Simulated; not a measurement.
## Run report: HfTe$_{2}$, molecular dynamics (part 2 of 2)

HfTe$_{2}$ (P-3m1, 12 atoms in the cell); DFT, PBEsol, plane waves, PAW; cutoff 420 eV, 3×3×3 k-mesh, Fermi–Dirac smearing of 0.039 eV. The structure was built on a prototype by a generator. The run did not end well. The geometry comes from this level: r2scan-rvv10. It belongs to a series of runs on one base structure; here: NVT, Langevin thermostat at 450 K.

Geometry of the input (Å; fractional positions):
```
7.9486  0.0000  0.0000
-3.9743  6.8837  0.0000
0.0000  0.0000  6.7601
Hf 0.0000  0.0000  0.0000
Te 0.1667  0.3333  0.2581
Te 0.3333  0.1667  0.7419
Hf -0.0000  0.5000  0.0000
Te 0.1667  0.8333  0.2581
Te 0.3333  0.6667  0.7419
Hf 0.5000  0.0000  0.0000
Te 0.6667  0.3333  0.2581
Te 0.8333  0.1667  0.7419
Hf 0.5000  0.5000  0.0000
Te 0.6667  0.8333  0.2581
Te 0.8333  0.6667  0.7419
```

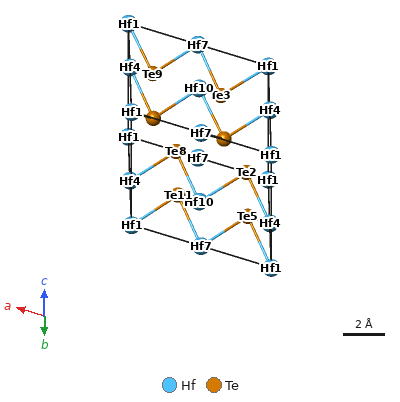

Figure 1. The geometry at step 6 of the log (ball-and-stick view of the cell of the calculation, seen at an oblique angle; atoms are numbered from 1 in the order of the input).

### Trajectory as extended XYZ (Å, eV, eV/Å), 13 frames, from step=0 to step=12
```
12
Lattice="7.9486 0.0000 0.0000 -3.9743 6.8837 0.0000 0.0000 0.0000 6.7601" Properties=species:S:1:pos:R:3:forces:R:3 step=0 time_fs=0.0 energy=-117613.72424 temperature=412.5
Hf    0.0000    0.0000    0.0000    0.0000   0.0000   0.0000
Te    0.0000    2.2946    1.7447    0.0000   0.0000   0.0072
Te    1.9872    1.1473    5.0153    0.0000   0.0000  -0.0072
Hf   -1.9872    3.4419    0.0000    0.0000   0.0000   0.0000
Te   -1.9872    5.7364    1.7447    0.0000   0.0000   0.0072
Te    0.0000    4.5891    5.0153    0.0000   0.0000  -0.0072
Hf    3.9743    0.0000    0.0000    0.0000   0.0000   0.0000
Te    3.9743    2.2946    1.7447    0.0000   0.0000   0.0072
Te    5.9615    1.1473    5.0153    0.0000   0.0000  -0.0072
Hf    1.9872    3.4419    0.0000    0.0000   0.0000   0.0000
Te    1.9872    5.7364    1.7447    0.0000   0.0000   0.0072
Te    3.9743    4.5891    5.0153    0.0000   0.0000  -0.0072
12
Lattice="7.9486 0.0000 0.0000 -3.9743 6.8837 0.0000 0.0000 0.0000 6.7601" Properties=species:S:1:pos:R:3:forces:R:3 step=1 time_fs=3.0 energy=-117613.72165 temperature=442.6
Hf   -0.0042    0.0078    0.0010    0.0407  -0.0643  -0.0255
Te   -0.0030    2.2901    1.7412    0.0047   0.0319   0.0480
Te    1.9937    1.1531    5.0153   -0.0266  -0.0396  -0.0210
Hf   -1.9839    3.4356   -0.0047   -0.0095   0.0577   0.0335
Te   -1.9907    5.7431    1.7466    0.0166  -0.0491  -0.0202
Te   -0.0042    4.5852    5.0227    0.0159   0.0287  -0.0432
Hf    3.9709    0.0045    0.0043   -0.0344  -0.0568  -0.0081
Te    3.9717    2.2965    1.7393    0.0169  -0.0006   0.0726
Te    5.9594    1.1382    5.0187    0.0100   0.0315  -0.0583
Hf    1.9931    3.4418    0.0003   -0.0119   0.0058  -0.0412
Te    1.9877    5.7279    1.7373    0.0032   0.0396   0.0592
Te    3.9794    4.5882    5.0139   -0.0255   0.0151   0.0042
12
Lattice="7.9486 0.0000 0.0000 -3.9743 6.8837 0.0000 0.0000 0.0000 6.7601" Properties=species:S:1:pos:R:3:forces:R:3 step=2 time_fs=6.0 energy=-117613.71380 temperature=464.8
Hf   -0.0093    0.0152    0.0011    0.0937  -0.1377  -0.0485
Te   -0.0064    2.2859    1.7357    0.0132   0.0641   0.0978
Te    2.0021    1.1587    5.0150   -0.0631  -0.0819  -0.0370
Hf   -1.9816    3.4279   -0.0092   -0.0131   0.1287   0.0563
Te   -1.9951    5.7483    1.7489    0.0354  -0.0914  -0.0572
Te   -0.0077    4.5823    5.0281    0.0244   0.0469  -0.0666
Hf    3.9683    0.0090    0.0082   -0.0793  -0.1274  -0.0133
Te    3.9686    2.2957    1.7332    0.0340   0.0106   0.1451
Te    5.9569    1.1288    5.0225    0.0223   0.0645  -0.1219
Hf    1.9992    3.4412   -0.0005   -0.0291   0.0146  -0.0869
Te    1.9886    5.7190    1.7292    0.0072   0.0786   0.1133
Te    3.9839    4.5871    5.0111   -0.0455   0.0304   0.0189
12
Lattice="7.9486 0.0000 0.0000 -3.9743 6.8837 0.0000 0.0000 0.0000 6.7601" Properties=species:S:1:pos:R:3:forces:R:3 step=3 time_fs=9.0 energy=-117613.70071 temperature=398.8
Hf   -0.0149    0.0220    0.0002    0.1532  -0.2143  -0.0528
Te   -0.0095    2.2809    1.7306    0.0196   0.1006   0.1413
Te    2.0114    1.1640    5.0153   -0.1047  -0.1248  -0.0621
Hf   -1.9802    3.4199   -0.0146   -0.0057   0.2059   0.0909
Te   -2.0000    5.7525    1.7528    0.0583  -0.1257  -0.1103
Te   -0.0102    4.5798    5.0330    0.0300   0.0611  -0.0841
Hf    3.9663    0.0144    0.0108   -0.1266  -0.2131  -0.0029
Te    3.9660    2.2936    1.7272    0.0514   0.0273   0.2190
Te    5.9550    1.1213    5.0263    0.0315   0.0880  -0.1942
Hf    2.0056    3.4397   -0.0013   -0.0549   0.0301  -0.1239
Te    1.9894    5.7098    1.7223    0.0105   0.1186   0.1555
Te    3.9877    4.5859    5.0093   -0.0627   0.0463   0.0237
12
Lattice="7.9486 0.0000 0.0000 -3.9743 6.8837 0.0000 0.0000 0.0000 6.7601" Properties=species:S:1:pos:R:3:forces:R:3 step=4 time_fs=12.0 energy=-117613.68270 temperature=412.9
Hf   -0.0208    0.0287   -0.0005    0.2166  -0.2882  -0.0452
Te   -0.0129    2.2751    1.7278    0.0262   0.1424   0.1693
Te    2.0201    1.1690    5.0165   -0.1457  -0.1659  -0.0898
Hf   -1.9799    3.4125   -0.0213    0.0112   0.2788   0.1372
Te   -2.0047    5.7556    1.7577    0.0832  -0.1477  -0.1731
Te   -0.0115    4.5771    5.0396    0.0351   0.0804  -0.1091
Hf    3.9654    0.0213    0.0130   -0.1756  -0.3067   0.0150
Te    3.9652    2.2929    1.7214    0.0644   0.0389   0.2962
Te    5.9539    1.1158    5.0284    0.0362   0.1010  -0.2601
Hf    2.0118    3.4380   -0.0012   -0.0867   0.0440  -0.1540
Te    1.9895    5.7007    1.7168    0.0132   0.1621   0.1902
Te    3.9906    4.5851    5.0081   -0.0782   0.0609   0.0233
12
Lattice="7.9486 0.0000 0.0000 -3.9743 6.8837 0.0000 0.0000 0.0000 6.7601" Properties=species:S:1:pos:R:3:forces:R:3 step=5 time_fs=15.0 energy=-117613.65988 temperature=357.9
Hf   -0.0271    0.0348   -0.0008    0.2815  -0.3600  -0.0311
Te   -0.0166    2.2703    1.7244    0.0345   0.1820   0.1993
Te    2.0289    1.1730    5.0190   -0.1880  -0.2005  -0.1219
Hf   -1.9803    3.4063   -0.0284    0.0310   0.3494   0.1878
Te   -2.0102    5.7577    1.7639    0.1126  -0.1595  -0.2418
Te   -0.0127    4.5736    5.0463    0.0438   0.1065  -0.1334
Hf    3.9655    0.0287    0.0153   -0.2262  -0.4024   0.0414
Te    3.9650    2.2943    1.7160    0.0761   0.0393   0.3747
Te    5.9525    1.1113    5.0306    0.0396   0.1077  -0.3259
Hf    2.0179    3.4364   -0.0004   -0.1233   0.0589  -0.1842
Te    1.9894    5.6924    1.7132    0.0141   0.2041   0.2164
Te    3.9935    4.5851    5.0073   -0.0958   0.0747   0.0188
12
Lattice="7.9486 0.0000 0.0000 -3.9743 6.8837 0.0000 0.0000 0.0000 6.7601" Properties=species:S:1:pos:R:3:forces:R:3 step=6 time_fs=18.0 energy=-117613.63353 temperature=336.3
Hf   -0.0332    0.0394   -0.0003    0.3308  -0.4294  -0.0228
Te   -0.0204    2.2663    1.7199    0.0428   0.2196   0.2379
Te    2.0379    1.1763    5.0238   -0.2347  -0.2323  -0.1709
Hf   -1.9806    3.4011   -0.0347    0.0473   0.4153   0.2315
Te   -2.0164    5.7606    1.7706    0.1437  -0.1755  -0.3045
Te   -0.0147    4.5701    5.0512    0.0549   0.1332  -0.1458
Hf    3.9657    0.0356    0.0181   -0.2639  -0.4964   0.0682
Te    3.9628    2.2968    1.7107    0.0977   0.0347   0.4546
Te    5.9507    1.1076    5.0326    0.0450   0.1085  -0.3833
Hf    2.0234    3.4338   -0.0002   -0.1639   0.0936  -0.2109
Te    1.9887    5.6858    1.7113    0.0159   0.2359   0.2296
Te    3.9964    4.5845    5.0063   -0.1154   0.0927   0.0164
12
Lattice="7.9486 0.0000 0.0000 -3.9743 6.8837 0.0000 0.0000 0.0000 6.7601" Properties=species:S:1:pos:R:3:forces:R:3 step=7 time_fs=21.0 energy=-117613.60400 temperature=310.8
Hf   -0.0389    0.0438    0.0001    0.3686  -0.4956  -0.0173
Te   -0.0238    2.2626    1.7160    0.0476   0.2573   0.2755
Te    2.0470    1.1788    5.0293   -0.2853  -0.2599  -0.2321
Hf   -1.9804    3.3967   -0.0396    0.0619   0.4729   0.2612
Te   -2.0227    5.7652    1.7765    0.1749  -0.1963  -0.3565
Te   -0.0155    4.5664    5.0550    0.0569   0.1593  -0.1542
Hf    3.9651    0.0421    0.0203   -0.2871  -0.5863   0.0935
Te    3.9588    2.3004    1.7047    0.1323   0.0247   0.5403
Te    5.9494    1.1045    5.0339    0.0476   0.1122  -0.4306
Hf    2.0287    3.4306   -0.0007   -0.2080   0.1394  -0.2380
Te    1.9868    5.6800    1.7085    0.0217   0.2648   0.2445
Te    3.9990    4.5843    5.0055   -0.1312   0.1074   0.0137
12
Lattice="7.9486 0.0000 0.0000 -3.9743 6.8837 0.0000 0.0000 0.0000 6.7601" Properties=species:S:1:pos:R:3:forces:R:3 step=8 time_fs=24.0 energy=-117613.57103 temperature=319.7
Hf   -0.0440    0.0492   -0.0006    0.4026  -0.5599   0.0021
Te   -0.0258    2.2602    1.7137    0.0439   0.2884   0.3010
Te    2.0562    1.1798    5.0352   -0.3388  -0.2779  -0.3058
Hf   -1.9801    3.3933   -0.0443    0.0812   0.5273   0.2917
Te   -2.0287    5.7712    1.7818    0.2035  -0.2196  -0.4022
Te   -0.0150    4.5630    5.0581    0.0552   0.1815  -0.1573
Hf    3.9642    0.0490    0.0218   -0.2989  -0.6784   0.1230
Te    3.9546    2.3038    1.6992    0.1782   0.0150   0.6260
Te    5.9487    1.1028    5.0353    0.0456   0.1151  -0.4800
Hf    2.0346    3.4264   -0.0004   -0.2584   0.1961  -0.2718
Te    1.9843    5.6746    1.7041    0.0321   0.2954   0.2633
Te    4.0018    4.5851    5.0051   -0.1464   0.1172   0.0099
12
Lattice="7.9486 0.0000 0.0000 -3.9743 6.8837 0.0000 0.0000 0.0000 6.7601" Properties=species:S:1:pos:R:3:forces:R:3 step=9 time_fs=27.0 energy=-117613.53465 temperature=342.4
Hf   -0.0491    0.0544   -0.0017    0.4319  -0.6254   0.0220
Te   -0.0269    2.2582    1.7109    0.0339   0.3216   0.3281
Te    2.0653    1.1813    5.0419   -0.3919  -0.2933  -0.3876
Hf   -1.9803    3.3912   -0.0492    0.1020   0.5860   0.3173
Te   -2.0347    5.7782    1.7870    0.2314  -0.2472  -0.4465
Te   -0.0146    4.5605    5.0596    0.0560   0.1985  -0.1436
Hf    3.9638    0.0564    0.0236   -0.3033  -0.7736   0.1453
Te    3.9503    2.3067    1.6960    0.2338   0.0088   0.7071
Te    5.9492    1.1027    5.0359    0.0352   0.1128  -0.5225
Hf    2.0414    3.4201    0.0018   -0.3177   0.2727  -0.3192
Te    1.9813    5.6707    1.6995    0.0458   0.3203   0.2797
Te    4.0032    4.5872    5.0031   -0.1570   0.1188   0.0199
12
Lattice="7.9486 0.0000 0.0000 -3.9743 6.8837 0.0000 0.0000 0.0000 6.7601" Properties=species:S:1:pos:R:3:forces:R:3 step=10 time_fs=30.0 energy=-117613.49709 temperature=309.1
Hf   -0.0542    0.0588   -0.0024    0.4584  -0.6839   0.0289
Te   -0.0282    2.2560    1.7071    0.0240   0.3597   0.3625
Te    2.0736    1.1838    5.0490   -0.4407  -0.3089  -0.4659
Hf   -1.9809    3.3894   -0.0541    0.1172   0.6389   0.3348
Te   -2.0414    5.7850    1.7914    0.2597  -0.2729  -0.4833
Te   -0.0145    4.5574    5.0606    0.0583   0.2182  -0.1258
Hf    3.9635    0.0636    0.0260   -0.3074  -0.8524   0.1570
Te    3.9464    2.3102    1.6950    0.2880  -0.0024   0.7737
Te    5.9493    1.1029    5.0350    0.0215   0.1102  -0.5492
Hf    2.0478    3.4149    0.0054   -0.3745   0.3405  -0.3762
Te    1.9771    5.6681    1.6941    0.0618   0.3432   0.3075
Te    4.0041    4.5914    5.0005   -0.1664   0.1098   0.0360
12
Lattice="7.9486 0.0000 0.0000 -3.9743 6.8837 0.0000 0.0000 0.0000 6.7601" Properties=species:S:1:pos:R:3:forces:R:3 step=11 time_fs=33.0 energy=-117613.46238 temperature=284.9
Hf   -0.0589    0.0620   -0.0023    0.4728  -0.7256   0.0190
Te   -0.0294    2.2532    1.7044    0.0142   0.4001   0.3893
Te    2.0815    1.1872    5.0552   -0.4846  -0.3272  -0.5325
Hf   -1.9815    3.3871   -0.0590    0.1247   0.6763   0.3546
Te   -2.0486    5.7916    1.7938    0.2880  -0.2985  -0.5049
Te   -0.0155    4.5534    5.0622    0.0682   0.2420  -0.1151
Hf    3.9634    0.0691    0.0291   -0.3094  -0.9025   0.1615
Te    3.9428    2.3146    1.6959    0.3391  -0.0231   0.8214
Te    5.9483    1.1032    5.0319    0.0144   0.1024  -0.5519
Hf    2.0533    3.4103    0.0090   -0.4241   0.3979  -0.4293
Te    1.9725    5.6659    1.6894    0.0776   0.3640   0.3362
Te    4.0060    4.5970    4.9984   -0.1809   0.0942   0.0516
12
Lattice="7.9486 0.0000 0.0000 -3.9743 6.8837 0.0000 0.0000 0.0000 6.7601" Properties=species:S:1:pos:R:3:forces:R:3 step=12 time_fs=36.0 energy=-117613.43056 temperature=267.5
Hf   -0.0639    0.0638   -0.0017    0.4850  -0.7536   0.0057
Te   -0.0305    2.2501    1.7044    0.0012   0.4363   0.3974
Te    2.0893    1.1904    5.0590   -0.5229  -0.3457  -0.5804
Hf   -1.9815    3.3841   -0.0635    0.1250   0.7063   0.3727
Te   -2.0558    5.7988    1.7953    0.3180  -0.3270  -0.5196
Te   -0.0174    4.5489    5.0641    0.0816   0.2650  -0.1091
Hf    3.9633    0.0725    0.0320   -0.3127  -0.9307   0.1642
Te    3.9391    2.3191    1.6971    0.3900  -0.0527   0.8592
Te    5.9474    1.1032    5.0277    0.0057   0.0964  -0.5426
Hf    2.0576    3.4045    0.0124   -0.4692   0.4534  -0.4809
Te    1.9687    5.6633    1.6854    0.0887   0.3827   0.3587
Te    4.0067    4.6036    4.9961   -0.1903   0.0697   0.0746
```

### Outcome

| quantity | value |
| --- | --- |
| outcome | stopped at the time limit |
| mean temperature over the second half | 310 K |
| trajectory | 12 steps, 36 fs |
| ensemble | nvt_langevin |
| temperature in the input | 450 K |
| time step | 3.0 fs |
| space group of the start (tolerance 0.01 Å) | P-3m1 (164) |
| wall time | 7.6 min (CPU time 30 min) |
| peak memory | 1.9 GiB |

The run was cut off by its time limit, so the output is incomplete.

Hardware: 4 threads of Arm Neoverse N1. The host was shared, and the program was a development build.
